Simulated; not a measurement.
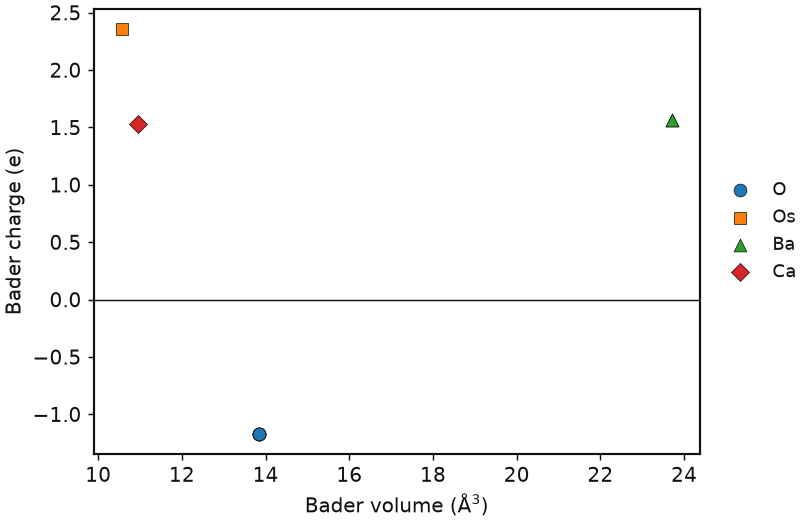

Bader charges of the atoms (positive: electrons lost), against the volumes of their basins.

The material is Ba₂CaOsO₆, space group Fm-3m (No. 225), 10 atoms in the cell.

Level of theory: DFT with PBE, PAW plane waves, Ueff = 1.47 eV on Os d, spin-polarised, 5×5×5 k mesh.

Question: Which way does charge flow, and how much?

Answer: The Bader charges are Os +2.36 e, Ba +1.56 e, Ca +1.53 e and O −1.17 e. Summed over the cell, Ba gives up most (3.1 e) and O takes most (7.0 e).

Question: Which atoms take the most room?

Answer: Ba has the largest basins, 23.7 Å³ on average, and Os the smallest, 10.6 Å³.

The structure was built from a prototype or by substitution, so it need not be a known phase. The atoms aren't at rest in this cell (largest force 0.5 eV/Å), so the relaxed material can differ. Spin-orbit coupling is left out, which matters for Os.

Cost: the run behind this (10 atoms in its input) took 58 s of wall time on 2 threads (processor not recorded). The program was a development build.
